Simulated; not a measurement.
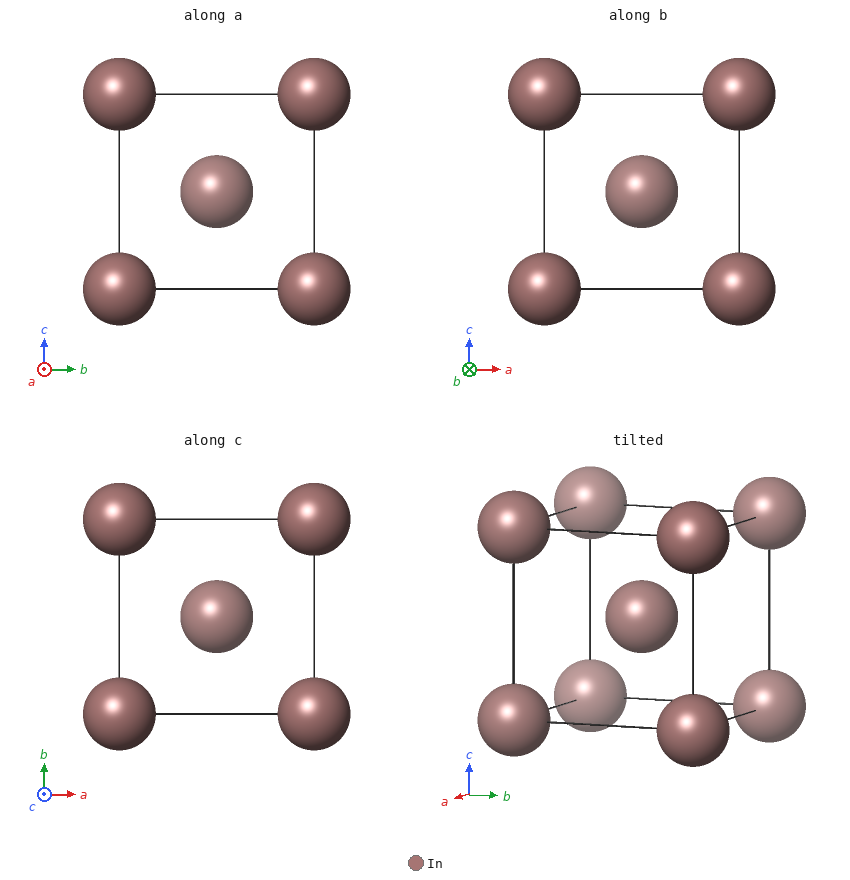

This spheres-only model is shown along the a axis, along the b axis, along the c axis and slightly off an axis. The edges of the conventional unit cell are marked.

Lattice parameters: a = 3.524 Å, b = 3.524 Å, c = 3.524 Å, α = 90.00°, β = 90.00°, γ = 90.00°.

> Express the structure as a table of Wyckoff sites.

Space group Im-3m (No. 229).
| atom | site | x | y | z |
| --- | --- | --- | --- | --- |
| In | 2a | 0.0000 | 0.0000 | 0.0000 |

Origin of the cell: a structure type filled with this element by a generator (whether the element takes this form wasn't checked). Earlier steps of the study may have refined or changed the cell and positions. The program was used for an electronic-structure calculation on it.

At this level of theory the cell isn't at rest (compressed, at 8 GPa), so its distances can differ from those at equilibrium, the more so the softer the solid.

The run behind this took 1.2 s of wall time on 2 threads (processor not recorded). The program was a development build.
